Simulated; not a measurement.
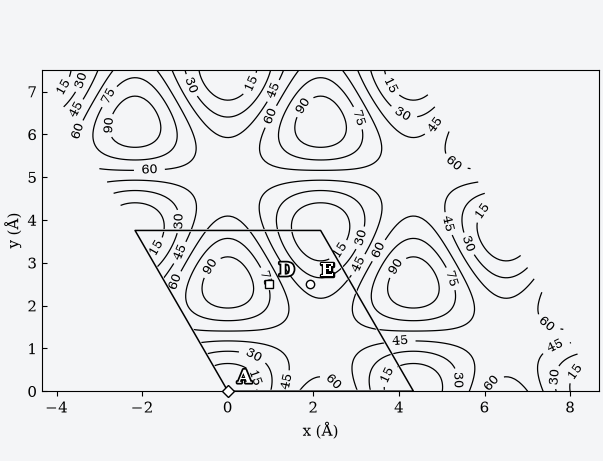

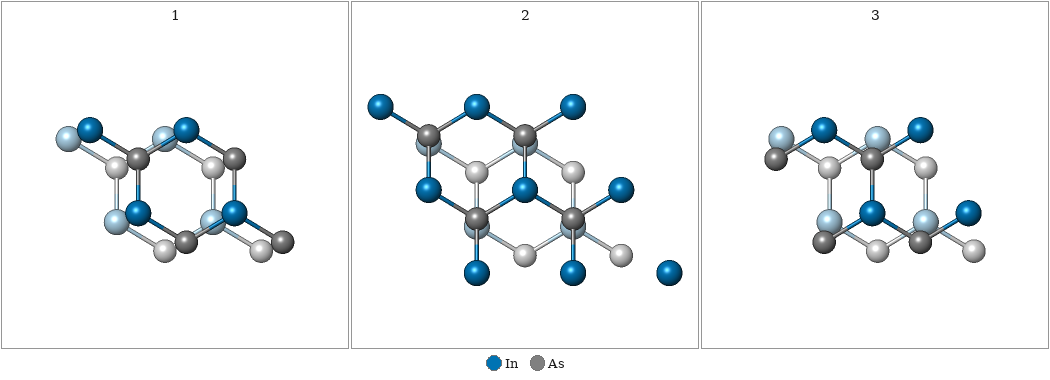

A bilayer of two InAs sheets of the honeycomb type (4 atoms in the cell). The upper layer of a bilayer is slid over the lower one; relaxed at each slide: nothing; the origin of the map has As4 above In1; the distance between the facing planes is held at 3.94 Å. Places are given modulo a cell vector. The map is drawn in real space over the plane of the slide. The grid has 9 × 9 points; 19 points were computed and 62 follow by symmetry. All energies are given in mJ/m² relative to the lowest grid point. At a held distance the lowest stacking need not be the one that binds best once the distance relaxes. Method: DFT PBE+D3(BJ), scalar-relativistic, plane waves, PAW. Settings: cutoff 420 eV, k-mesh 6×6×1, gaussian smearing 0.05 eV, no spin polarisation.

In the figure: contour lines labelled in mJ/m², the outline of one cell of the 2 × 2 shown, lettered points. Between grid points the surface is interpolated. The numbered pictures are the structures at these points, in random order. They are seen from 5° off the normal. The lower layer is drawn fainter.

**Which structure belongs to which point?**

A is structure 2: (0/9, 0/9) of the cell vectors, 0 mJ/m²; D is structure 1: (5/9, 6/9) of the cell vectors, 74 mJ/m²; E is structure 3: (7/9, 6/9) of the cell vectors, 37 mJ/m².

PAW datasets: the set soft_1.

The run behind this (4 atoms in its input) took 5.4 min of wall time on one thread of Arm Neoverse V1. Launch command: `dft run input.yaml --threads 1 --pin off --max-ram 3072MiB --backend cpu --events-out ev --progress --plain --runs-dir out`. The host was shared, and the program was a development build.
